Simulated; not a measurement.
System: SiO2.

Input

```
crystal:
  lattice:
    - [2.6982700048, 2.9e-09, 0.0]
    - [-1.3491350049, 2.3367703689, 0.0]
    - [0.0, 0.0, 27.86745128]
  atoms:
    - { symbol: Si, position: [0.0, 0.0, 0.3050153354] }
    - { symbol: O, position: [0.6666666667, 0.3333333333, 0.2721537611] }
    - { symbol: O, position: [0.3333333333, 0.6666666667, 0.3378769098] }
  periodic: [true, true, false]
basis:
  ecutwfc: 420
kpoints:
  mp_grid: { grid: [6, 6, 1] }
  band_path:
    path:
      - [0.0, 0.0, 0.0]
      - [0.5, 0.0, 0.0]
      - [0.33333333, 0.33333333, 0.0]
      - [0.0, 0.0, 0.0]
    npoints: 4
hamiltonian:
  xc: hse06
scf:
  occupations: { method: gaussian, width: 0.02 }
output:
  forces: true
  stress: true
  eigenvalues: true
  populations: true
  dos: { projected: true, de: 0.02 }
  bader: false
  write_density: true
  write_potential: true
  elf: true
  volumetric_format: npy
```

Launched as:

```sh
dft run input.yaml --threads 1 --pin off --max-ram 2560MiB --backend cpu --events-out ev --progress --plain --runs-dir out
```

A structure generated by program, which may or may not match a known phase; not relaxed (largest force 0.7 eV/Å).

All numbers below come from DFT HSE06, scalar-relativistic, plane waves, PAW.

What can the converged valence pseudo-density and electron localisation function tell about the bonding?

Si–O (1.81 Å): the density is about 0.9 e/Å³ at the midpoint; the ELF peaks at about 0.85 between the atoms.

Metal or insulator at this level of theory?

It is gapped, with a Kohn–Sham gap of 8.6 eV at the computed k-points (the band edges may lie off the mesh, which would make the gap smaller).

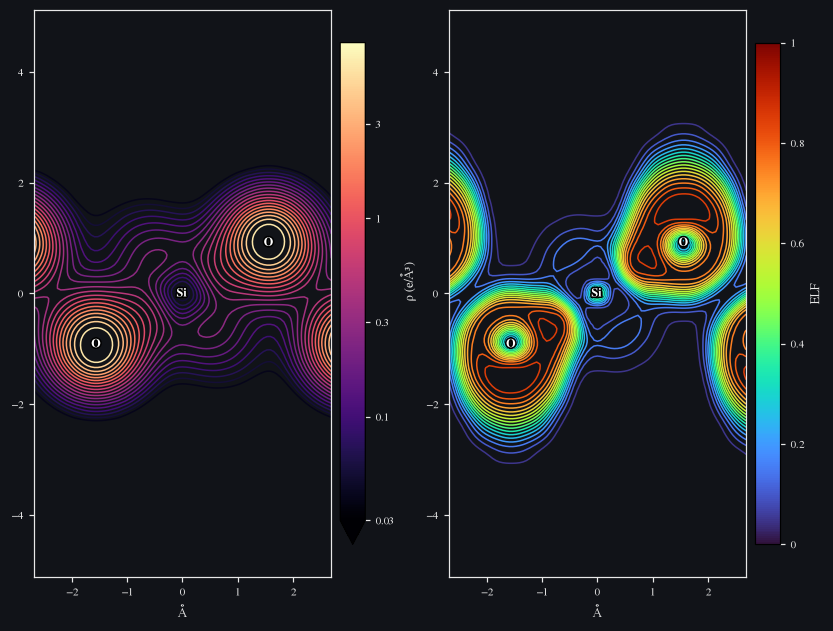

Computed valence pseudo-density and electron localisation function on the (110) plane of the calculation cell, a cut from vacuum to vacuum, in this order. 

In a PAW calculation such maps are meaningful between the atoms, not at the nuclei.

The HSE06 single point behind this (3 atoms in its input) took 2.7 min of wall time on one thread of Intel Xeon Platinum 8488C (Sapphire Rapids), with a peak memory of 1.5 GiB. The host was shared, and the program was a development build.
